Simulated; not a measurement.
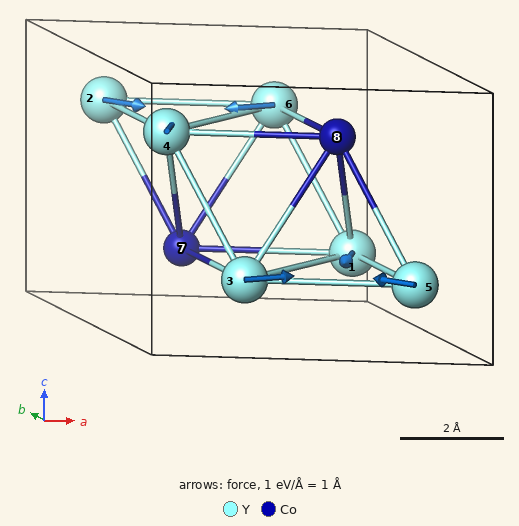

Starting geometry of a crystal of Y₃Co (built on the Ni3Sn (D0_19)_194 type) (coarse preliminary run) with the computed forces as blue arrows. A ball-and-stick model of the cell of the calculation, seen slightly off an axis.

Case: Ni3Sn (D0_19) type (P6_3/mmc, No. 194).

Theory: DFT PBE, scalar-relativistic, plane waves, PAW. Settings: plane-wave cutoff 420 eV; k-point mesh 3 × 3 × 4; occupations gaussian; smearing width 0.1 eV; collinear spin; cell and atoms relaxed; force threshold 0.04 eV/Å; at most 70 steps.

Question: Is this structure relaxed? If not, where do the atoms go?

Answer: It isn't relaxed: the largest force vector, on Y atoms, is 1.06 eV/Å. The atoms end up moving mostly along the starting forces (cosine between the two patterns 1.00). After 7 accepted moves (8 points after the start) the energy has fallen by 115 meV per atom. Largest force component: 1.1 eV/Å at the start, 0.027 eV/Å at the end. The pressure goes from −1.99 to 0.01 GPa. At 1 point the geometry stayed and the basis and grid were re-selected for the new cell (energy shift of 1.6 meV per atom at most each time). The largest moves relative to the cell, 0.28 Å, are those of Y1, Y2, Y3, Y4, Y5 and Y6. Y6 goes along [−2 −1 0]. Co stays in place. Cell: a = b 6.743 → 7.329 Å (+8.7 %), c 5.412 → 4.354 Å (−19.5 %). Volume −5.0 %. Near-neighbour distances that change, for instance: Y1–Y3 3.378 → 4.161 Å, Y1–Co8 3.331 → 2.843 Å, Y1–Co7 3.371 → 3.676 Å, Y1–Y3 (another image) 3.365 → 3.168 Å. The space group stays P6_3/mmc (No. 194). The program noted that the starting moments weren't kept. The run may lie on a higher electronic state than the lowest, so the end point isn't shown to be the ground-state structure.

Timing: the PBE cell relaxation behind this (8 atoms in its input) took 4.8 min of wall time on one thread of Arm Neoverse V2, with a peak memory of 0.62 GiB. Launch command: `dft run input.yaml --threads 1 --pin off --max-ram 2560MiB --backend cpu --events-out ev --progress --plain --runs-dir out`. The host was shared, and the program was a development build.
